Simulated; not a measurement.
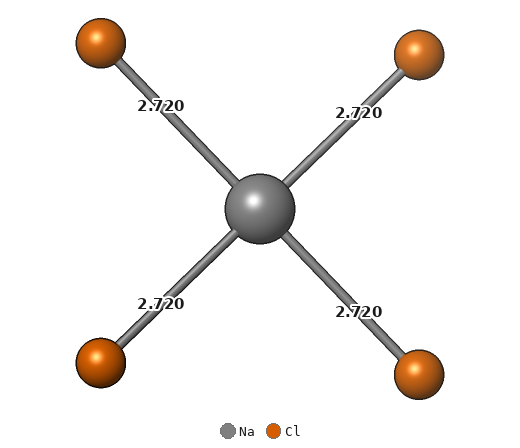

The surroundings of site Na1 (at 0.500, 0.500, 0.500) in NaCl (P4/mmm, No. 123), with bond lengths in Å.

Source of the atomic positions: the geometry relaxed at fixed volume with the program, DFT PBE, scalar-relativistic, plane waves, PAW; the starting structure was generated, so it need not be a known form of this composition.

```
Na Cl
1.0
     3.84646    0.00000    0.00000
     0.00000    3.84646    0.00000
     0.00000    0.00000    5.94080
Na Cl
1 1
Direct
  0.50000 0.50000 0.50000
  0.00000 0.00000 0.50000
```

Bond valence s = exp((R0 − d)/b), R0 fitted to published crystal structures with b = 0.37 Å; R0 in Å: Na+–Cl 2.166.

Calculate the bond-valence sum of Na1 from the bonds drawn.

4 × 0.224 = 0.89 v.u., against a formal valence of 1: underbonded (bonds long for this ion) by 0.11.

And over the whole structure?

```csv
site,"x, y, z",formal valence,bond-valence sum,difference
Na1,"0.500, 0.500, 0.500",+1,0.90,-0.10
Cl1,"0.000, 0.000, 0.500",−1,0.90,-0.10
```

These sums include all anions within 5 Å. The global instability index (root mean square of the differences over all atoms) is 0.10 v.u.: moderate strain, common in real structures. Cells relaxed with PBE tend to have slightly long bonds, which would lower such sums; a cell held at other lengths needn't follow.

Timing: the PBE fixed-volume relaxation behind this (2 atoms in its input) took 5.7 s on one thread of Intel Xeon Platinum 8488C (Sapphire Rapids), with a peak memory of 0.48 GiB. Command: `dft run input.yaml --threads 1 --pin off --max-ram 2048MiB --backend cpu --events-out ev --progress --plain --runs-dir out`. The host was shared, so the time is rough. The program was a development build.
